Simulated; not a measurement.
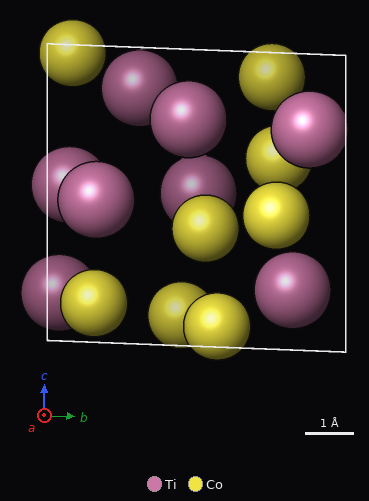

Starting frame of a dynamics run of an amorphous cell of composition TiCo (16 atoms in the cell). A spheres-only model of the simulation cell, seen along the a axis.

Method: DFT PBE, scalar-relativistic, plane waves, PAW.

The input:
```yaml
crystal:
  lattice:
    - [6.211936, -0.023787, 0.057159]
    - [-0.023787, 6.330915, -0.123412]
    - [0.057159, -0.123412, 6.282785]
  atoms:
    - { symbol: Ti, position: [0.154935556, 0.3060334562, 0.8582551815] }
    - { symbol: Ti, position: [0.0605905254, 0.5029121284, 0.5125139334] }
    - { symbol: Ti, position: [0.0966473162, 0.0368791304, 0.1580750825] }
    - { symbol: Ti, position: [0.3252615874, 0.0713575404, 0.5232402657] }
    - { symbol: Ti, position: [0.5756560438, 0.4693093102, 0.7600869479] }
    - { symbol: Ti, position: [0.5354656236, 0.8177498984, 0.197531937] }
    - { symbol: Ti, position: [0.8892255447, 0.8746981861, 0.7412528858] }
    - { symbol: Ti, position: [0.76485298, 0.1606304136, 0.4762145984] }
    - { symbol: Co, position: [0.4824592293, 0.7725133437, 0.6394338689] }
    - { symbol: Co, position: [0.818108798, 0.5650058641, 0.0654415286] }
    - { symbol: Co, position: [0.9033733801, 0.7633482513, 0.4468269516] }
    - { symbol: Co, position: [0.3068742543, 0.4454945902, 0.0983296148] }
    - { symbol: Co, position: [0.3784770159, 0.0813538579, 0.967614857] }
    - { symbol: Co, position: [0.6880389811, 0.1532660301, 0.1279763138] }
    - { symbol: Co, position: [0.2162832377, 0.7484749766, 0.9132862198] }
    - { symbol: Co, position: [0.6337202546, 0.5263187927, 0.3936649931] }
  symmetry: { detect: false }
basis:
  ecutwfc: 420
  xc_grid: 1
kpoints:
  mp_grid: { grid: [1, 1, 1], shift: [0.25, 0.25, 0.25] }
hamiltonian:
  xc: pbe
scf:
  occupations: { method: fermi_dirac, width: 0.2396 }
  lower_state_search: "off"
  convergence: { dr2_threshold: 1.0e-05 }
output:
  forces: true
  stress: true
md:
  timestep: 3.0
  n_steps: 143
  ensemble: nvt_langevin
  friction: 0.005
  temperature: 2780.0
  initial_velocities: maxwell_boltzmann
  seed: 35061
```

Command:
```bash
dft run input.yaml --threads 2 --pin off --max-ram 5120MiB --backend cpu --events-out ev --progress --plain --runs-dir out
```

Q: What does the trajectory do?

A: Over the second half the temperature averages 2957 K (spread ±462 K). The potential energy still changes at the end, so equilibrium isn't shown. The potential energy in the second half lies on average 1.6 meV per atom below the first frame. The mean pressure there is 3.5 GPa. In the second half of the run the atoms are, in the root-mean-square, this far from where they began (common drift taken out): Ti 1.21 Å, Co 1.17 Å. Against the typical shortest distance between atoms in the first frame, about 2.2 Å these are large excursions, but over 429 fs one can't yet tell strong vibration from the start of diffusion. 2 of the 16 free atoms end more than three quarters of that spacing from the start.

Along the run (each row but the first and the last is the mean over the interval that it begins):

```json
{"time (fs)": "0.0", "potential energy (meV/atom)": "0.0", "T (K)": "2606", "p (GPa)": "3.9"}
{"time (fs)": "51.0", "potential energy (meV/atom)": "-123.6", "T (K)": "3541", "p (GPa)": "-0.2"}
{"time (fs)": "102.0", "potential energy (meV/atom)": "-44.0", "T (K)": "2682", "p (GPa)": "3.8"}
{"time (fs)": "153.0", "potential energy (meV/atom)": "-33.7", "T (K)": "2447", "p (GPa)": "1.4"}
{"time (fs)": "204.0", "potential energy (meV/atom)": "32.6", "T (K)": "2499", "p (GPa)": "1.3"}
{"time (fs)": "255.0", "potential energy (meV/atom)": "77.6", "T (K)": "2646", "p (GPa)": "2.9"}
{"time (fs)": "306.0", "potential energy (meV/atom)": "-54.6", "T (K)": "3350", "p (GPa)": "3.3"}
{"time (fs)": "357.0", "potential energy (meV/atom)": "-26.0", "T (K)": "2971", "p (GPa)": "6.4"}
{"time (fs)": "408.0", "potential energy (meV/atom)": "-44.1", "T (K)": "3068", "p (GPa)": "5.1"}
```

The paths of the atoms:

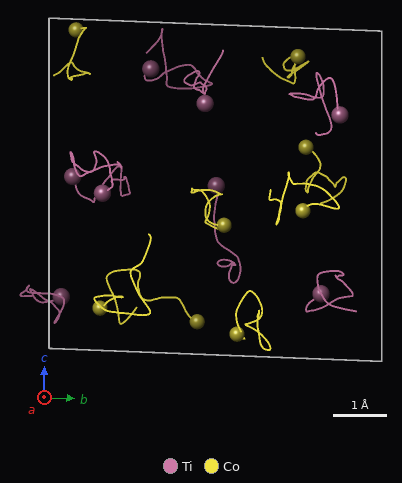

Limits of the set-up: the k-point mesh may be coarse for a cell with partly filled bands; the periodic images lie only 6.2 Å apart, so the values are limited by the cell's size.

Timing: the PBE dynamics run behind this (16 atoms in its input) needed 10 min on 2 threads of Arm Neoverse N1, with a peak memory of 0.6 GiB. The host was shared with other jobs. The program was a development build.
